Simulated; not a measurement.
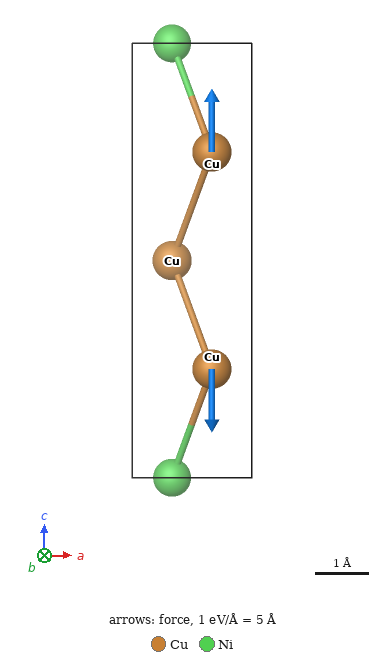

Starting geometry of crystalline Cu$_{3}$Ni (a generated structure, set up in P-6m2) (coarse preliminary run) with the computed forces as blue arrows. A ball-and-stick model of the cell of the calculation, seen along the b axis.

Theory: DFT PBE, scalar-relativistic, plane waves, PAW. Settings: plane-wave cutoff 420 eV; k-point mesh 6 × 6 × 2; occupations gaussian; smearing width 0.1 eV; collinear spin; cell and atoms relaxed; force threshold 0.04 eV/Å; at most 70 steps.

> What follows when this structure is relaxed?

It isn't relaxed: the largest force vector, on Cu atoms, is 0.24 eV/Å. The atoms end up moving mostly along the starting forces (cosine between the two patterns 1.00). The largest moves relative to the cell, 0.032 Å, are those of Cu atoms. Ni stays in place. The drawn cell changes as follows: a = b 2.608 → 2.527 Å (−3.1 %), c 8.213 → 8.400 Å (+2.3 %); the volume changes by −4.0 %. Near-neighbour distances that change, for instance: Ni–Ni 2.608 → 2.527 Å, Cu–Cu 2.608 → 2.527 Å, Cu–Cu 2.546 → 2.583 Å, Cu–Ni 2.546 → 2.531 Å. The space group stays P-6m2 (No. 187). Over 3 accepted moves (4 points after the start) the energy falls by 96.9 meV per cell of the calculation. Largest force component: 0.24 eV/Å at the start, 0.00074 eV/Å at the end. Pressure: −5.30 GPa at the start and 0.17 GPa at the end. The SCF was repeated once at an unchanged geometry on a basis and grid sized afresh for the cell, which shifted the energy by 1.7 meV per cell of the calculation at most. The program noted that the starting moments weren't kept.

Limits of the set-up: the k-point mesh may be coarse for a cell with partly filled bands.

Time and hardware: the PBE cell relaxation behind this (4 atoms in its input) took 24 s on one thread of AMD EPYC 9R45 (Zen 5), with a peak memory of 0.39 GiB. Launch command: `dft run input.yaml --threads 1 --pin off --max-ram 2560MiB --backend cpu --events-out ev --progress --plain --runs-dir out`. The host was shared with other jobs. The program was a development build.
